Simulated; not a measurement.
Band-structure calculation, with input and output: SrZrO$_{3}$ (part 2 of 2)

SrZrO$_{3}$ (Pm-3m, 5 atoms in the cell); DFT, HSE06, plane waves, PAW, no spin polarisation; cutoff 420 eV, 4×4×4 k-mesh, fixed occupations. The structure was built on a prototype by a generator; it need not be a known phase. The geometry comes from this level: r2SCAN (a point of a series of strains). It belongs to a series of runs on one base structure; here: hydrostatic strain +2.0%.

Geometry of the input (Å; fractional positions):
```
4.2306  0.0000  0.0000
0.0000  4.2306  0.0000
0.0000  0.0000  4.2306
Sr 0.0000  0.0000  0.0000
Zr 0.5000  0.5000  0.5000
O  0.5000  0.5000  0.0000
O  0.5000  0.0000  0.5000
O  0.0000  0.5000  0.5000
```

## Output, continued
```
--- Per-component energies (eV) ---
  E_band       = -279.001828
  E_kinetic    = 1104.114008
  E_local      = -2359.240258  (includes V_loc(G=0)·N_el)
  E_nonlocal   = 414.765323
  E_hartree    = 749.999190
  E_xc         = -447.333973
  E_vxc        = -507.856807  (∫ρ·V_xc dr)
  E_exx        = -113.065689  (= α·E_x^exact, valence–valence)
  E_paw        = -6123.162016  (= ΣΔE_a)
  E_vpaw       = -204.658666  (= ΣTr[D̂ρ^β])
  E_aug_tail   = 0.007312  (compensation charges beyond the density's cutoff)
  E_ewald      = -2668.765506
  E_core_change = -0.846094  (= ΣΔE_core)
  E_smearing   = -0.000000  (= −TS)
  E_closure    = 0.000000  (closes the sum)
  Σ components = -9443.527702   (vs F -9443.527702, Δ=0.00e0)
--- Forces (eV/Å), atoms counted from 1 ---
  atom   1  Sr    -0.00000000     0.00000000    -0.00000000
  atom   2  Zr     0.00000000     0.00000000     0.00000000
  atom   3  O     -0.00000000    -0.00000000    -0.00000000
  atom   4  O     -0.00000000    -0.00000000     0.00000000
  atom   5  O      0.00000000     0.00000000     0.00000000
  max |Σ_I F_I| component: 2.66e-27 eV/Å
--- Stress (GPa, compression-positive) ---
       -9.786739      -0.000000       0.000000
       -0.000000      -9.786739       0.000000
        0.000000       0.000000      -9.786739
  P = ⅓ Tr σ = -9.7867 GPa (-97.867 kbar)
--- Band table (eV; the first three rows and the last of 10) ---
  k-point 0: bands = ["-42.8013", "-28.2702", "-19.5441", "-19.5441", "-19.5441", "-10.7579", "-10.3324", "-10.3324", "-8.9475", "-8.9475", "-8.9475", "5.2840", "5.2840", "5.2840", "6.3093", "6.3093", "6.3093", "6.8562", "6.8562", "6.8562", "12.0089", "12.0089", "12.0089", "12.9725", "13.7601"]
  k-point 1: bands = ["-42.7998", "-28.2671", "-19.6776", "-19.5394", "-19.5394", "-10.8084", "-10.3224", "-9.9311", "-8.9394", "-8.9394", "-8.7705", "4.4356", "5.2336", "5.2336", "5.6750", "5.8511", "5.8511", "6.0121", "6.7408", "6.7408", "12.1922", "13.1587", "13.1587", "14.0589", "14.5022"]
  k-point 2: bands = ["-42.7983", "-28.2640", "-19.8036", "-19.5349", "-19.5349", "-10.9267", "-10.3124", "-9.3949", "-8.9314", "-8.9314", "-8.6187", "3.2763", "5.1254", "5.2884", "5.2884", "5.3374", "5.3374", "5.7469", "6.6802", "6.6802", "12.4098", "14.4687", "14.4687", "15.0233", "15.3044"]
  k-point 9: bands = ["-42.7922", "-28.2506", "-19.7879", "-19.7879", "-19.7879", "-9.3753", "-9.3753", "-9.3753", "-9.0663", "-9.0663", "-9.0663", "3.2504", "3.2504", "3.4292", "3.8167", "3.8167", "3.8167", "7.3097", "7.3097", "7.3097", "14.8430", "14.8430", "14.8430", "15.8748", "15.8748"]
```

## File rho_z.tsv
```
# z_ang	rho[e/angstrom^3]
# format = dft-planar-average/11
# lattice	4.230620947	0.000000000	0.000000000
# lattice	0.000000000	4.230620947	0.000000000
# lattice	0.000000000	0.000000000	4.230620947
# sites	5
# site	38	0.000000000	0.000000000	0.000000000
# site	40	2.115310473	2.115310473	2.115310473
# site	8	2.115310473	2.115310473	0.000000000
# site	8	2.115310473	0.000000000	2.115310473
# site	8	0.000000000	2.115310473	2.115310473
0.000000	7.383159e-1
0.141021	7.109499e-1
0.282041	6.285118e-1
0.423062	5.041684e-1
0.564083	3.714055e-1
0.705103	2.611948e-1
0.846124	1.868529e-1
0.987145	1.520894e-1
1.128166	1.577369e-1
1.269186	2.104590e-1
1.410207	3.229731e-1
1.551228	5.054588e-1
1.692248	7.485088e-1
1.833269	9.974895e-1
1.974290	1.176802e0
2.115310	1.240279e0
2.256331	1.176802e0
2.397352	9.974895e-1
2.538373	7.485088e-1
2.679393	5.054588e-1
2.820414	3.229731e-1
2.961435	2.104590e-1
3.102455	1.577369e-1
3.243476	1.520894e-1
3.384497	1.868529e-1
3.525517	2.611948e-1
3.666538	3.714055e-1
3.807559	5.041684e-1
3.948580	6.285118e-1
4.089600	7.109499e-1
```

## File v_z.tsv
```
# z_ang	v_es[eV]	v_tot[eV]
# format = dft-planar-average/11
# xc	hse06
# density_cutoff_ev	1680
# datasets	Sr=:simpson_from_first_knot:soft:fock:shift=0	Zr=:simpson_from_first_knot:soft:fock:shift=0	O=:simpson_from_first_knot:soft:fock:shift=0
# lattice	4.230620947	0.000000000	0.000000000
# lattice	0.000000000	4.230620947	0.000000000
# lattice	0.000000000	0.000000000	4.230620947
# sites	5
# site	38	0.000000000	0.000000000	0.000000000
# site	40	2.115310473	2.115310473	2.115310473
# site	8	2.115310473	2.115310473	0.000000000
# site	8	2.115310473	0.000000000	2.115310473
# site	8	0.000000000	2.115310473	2.115310473
0.000000	-4.677671e0	-1.393306e1
0.141021	-3.832158e0	-1.298057e1
0.282041	-1.509503e0	-1.033104e1
0.423062	1.662479e0	-6.695410e0
0.564083	4.967409e0	-2.841910e0
0.705103	7.529043e0	2.392510e-1
0.846124	8.833439e0	1.954971e0
0.987145	9.312218e0	2.555026e0
1.128166	9.241786e0	2.457806e0
1.269186	8.643635e0	1.505272e0
1.410207	7.269809e0	-6.864489e-1
1.551228	4.597852e0	-4.284655e0
1.692248	1.442057e0	-8.341978e0
1.833269	-1.290251e0	-1.175699e1
1.974290	-3.225271e0	-1.411752e1
2.115310	-3.916245e0	-1.494153e1
2.256331	-3.225271e0	-1.411752e1
2.397352	-1.290251e0	-1.175699e1
2.538373	1.442057e0	-8.341978e0
2.679393	4.597852e0	-4.284655e0
2.820414	7.269809e0	-6.864489e-1
2.961435	8.643635e0	1.505272e0
3.102455	9.241786e0	2.457806e0
3.243476	9.312218e0	2.555026e0
3.384497	8.833439e0	1.954971e0
3.525517	7.529043e0	2.392510e-1
3.666538	4.967409e0	-2.841910e0
3.807559	1.662479e0	-6.695410e0
3.948580	-1.509503e0	-1.033104e1
4.089600	-3.832158e0	-1.298057e1
```

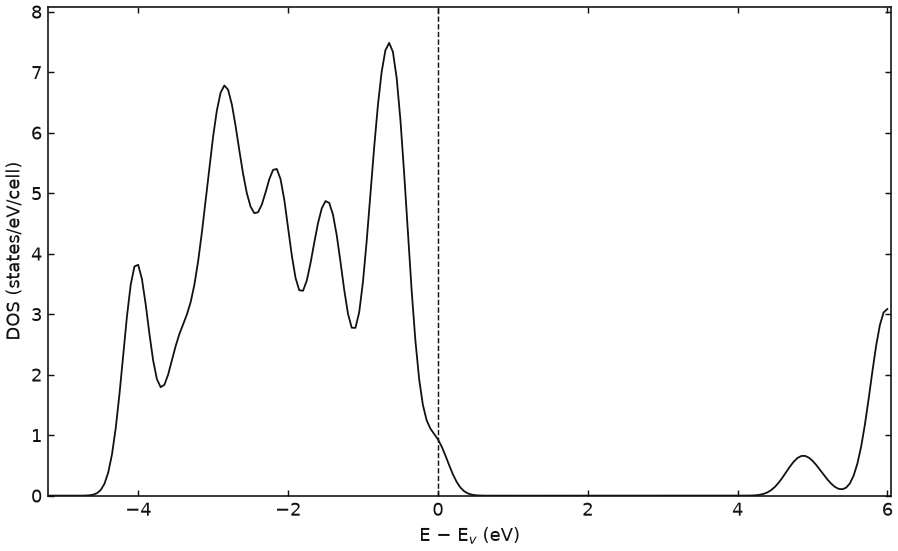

**Figure 1.** Density of states (the curve is built from the levels of the k mesh with Gaussians 0.4 eV wide, which also blur the band edges), with energies from the valence-band top. There is a gap of 4.70 eV on the k-point mesh. Small ripples come from the finite k-point mesh.

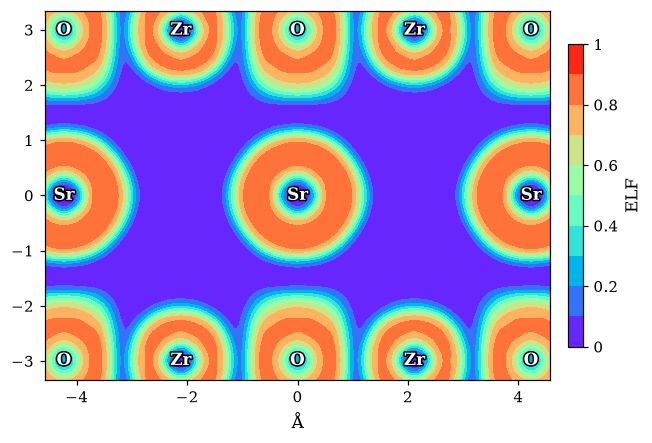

**Figure 2.** Electron localisation function on the (011) plane of the conventional cell. Zr–O (2.12 Å): the ELF peaks at about 0.85 in the valence shell of O, 0.6 Å from its nucleus, and drops to about 0.20 between the two atoms. The strong features right at Sr and Zr lie inside the PAW spheres (semicore, d or f shells) and say nothing about bonding. Core electrons are frozen (PAW), so the fields are smoothed inside the atomic spheres.

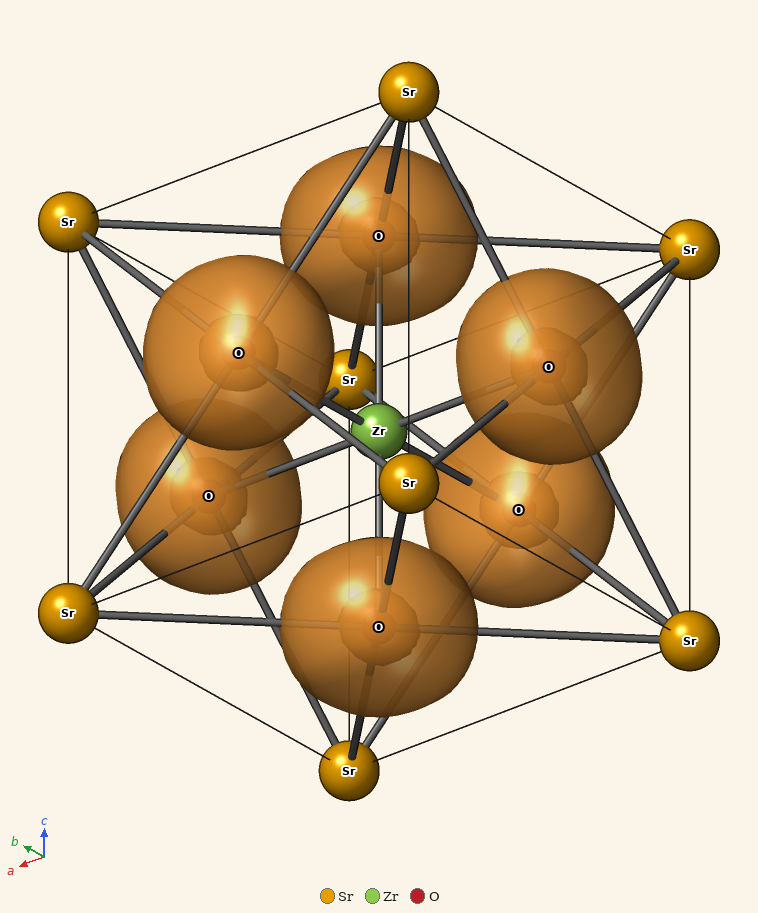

**Figure 3.** Isosurface of the electron localisation function at 0.7 (orange), seen at an oblique angle. Only the valence region is drawn (cores and ρ < 0.01 e/Å³ removed). Sticks mark near contacts. The outline is the cell set on symmetry axes. Values along the shortest contacts: Zr–O (2.12 Å): the ELF peaks at about 0.85 in the valence shell of O, 0.6 Å from its nucleus, and drops to about 0.20 between the two atoms.

The HSE06 single point behind this (5 atoms in its input) took 13 s of wall time on one NVIDIA H100 GPU, with 2 threads of AMD EPYC 7R13 (Zen 3). The host was shared, so the time is rough. The program was a development build.
